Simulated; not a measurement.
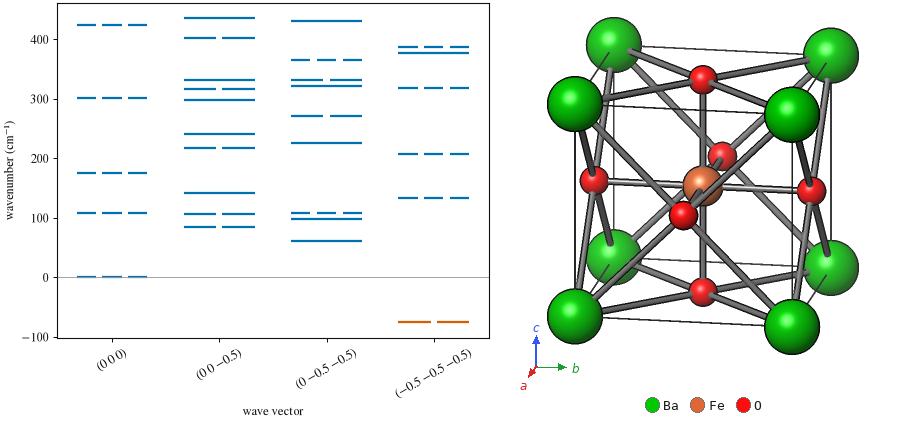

Plotted: phonon frequencies at several wave vectors (in fractions of the reciprocal vectors of the given cell) for BaFeO₃, space group Pm-3m (No. 221) (cell built by us, not taken from a database). Imaginary frequencies are drawn as negative. The cell is drawn beside the plot.

Structure:
```xyz
5
Lattice="3.9485 0.0000 0.0000 0.0000 3.9485 0.0000 0.0000 0.0000 3.9485" Properties=species:S:1:pos:R:3 pbc="T T T"
Ba    0.0000    0.0000    0.0000
Fe    1.9743    1.9743    1.9743
O     0.0000    1.9743    1.9743
O     1.9743    0.0000    1.9743
O     1.9743    1.9743    0.0000
```

Calculation: harmonic phonon frequencies at the irreducible points of a q mesh with atoms at rest in the given cell, q in fractions of the reciprocal cell vectors, no long-range term at q = 0, imaginary frequencies are negative, the first points where there are many; plane waves with PAW datasets. Level: PBE, collinear spin. The state reached is ferromagnetic.

wave cutoff 420 eV; k mesh 10×10×10; occupations Gaussian; smearing width 0.2 eV; pressure 0 GPa; phonon method linear response; q mesh 2×2×2.

**Is the structure dynamically stable by these modes?**

Two modes are imaginary at (−0.5 −0.5 −0.5), the softest at 76.0i cm⁻¹, so the structure is dynamically unstable.

**What is the highest frequency?**

The highest mode among the wave vectors computed lies at 435.6 cm⁻¹, at (0 0 −0.5).

Keep in mind: another magnetic order may lie lower; levels loosely converged; metal sensitive to the k mesh; vibrations at or below zero.

Time and hardware: the PBE phonon run behind this took 29 min of wall time on one thread of Intel Xeon 6975P-C (Granite Rapids), with a peak memory of 1.9 GiB. Launch command: `dft run input.yaml --threads 1 --pin off --max-ram 2560MiB --backend cpu --events-out ev --progress --plain --runs-dir out`. The host was shared, and the program was a development build.
